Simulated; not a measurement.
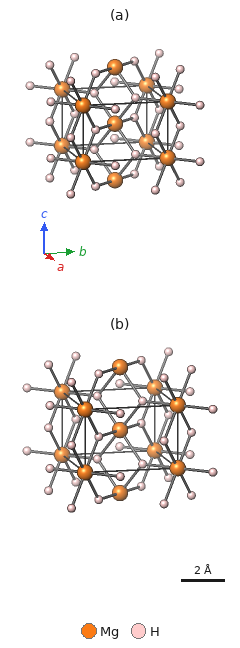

The structure of crystalline MgH₂ (built on the rutile type) before (top) and after (bottom) a relaxation, at one scale.

A ball-and-stick model of the cell of the calculation, seen from a free direction.

The calculation used DFT, PBEsol, plane waves, PAW. Set-up: plane-wave cutoff 420 eV; k-point mesh 6 × 6 × 8; occupations fermi dirac; smearing width 0.03 eV; no spin polarisation; cell and atoms relaxed; force threshold 0.01 eV/Å; at most 120 steps.

Question: Describe what moved and what it gained.

Answer: No atom moves by more than 0.005 Å relative to the cell. Cell: a = b 4.088 → 4.475 Å (+9.5 %), c 2.698 → 3.008 Å (+11.5 %). Volume +33.6 %. Among the contacts that change: Mg–Mg 2.698 → 3.008 Å, H–Mg 1.758 → 1.948 Å, H–Mg 1.763 → 1.927 Å. The space group stays P4_2/mnm (No. 136). The energy falls by 166 meV per atom in 6 accepted moves (8 points after the start). Largest force component: 0.17 eV/Å at the start, under 0.0001 eV/Å at the end. Pressure: 25.78 GPa at the start and 0.02 GPa at the end. The SCF was repeated twice at an unchanged geometry on a basis and grid sized afresh for the cell, which shifted the energy by 4.6 meV per atom at most. The run took 17 s on 2 threads of Intel(R) Xeon(R) Processor @ 2.50GHz (Skylake/Cascade Lake) (shared host), peak memory 0.38 GiB.
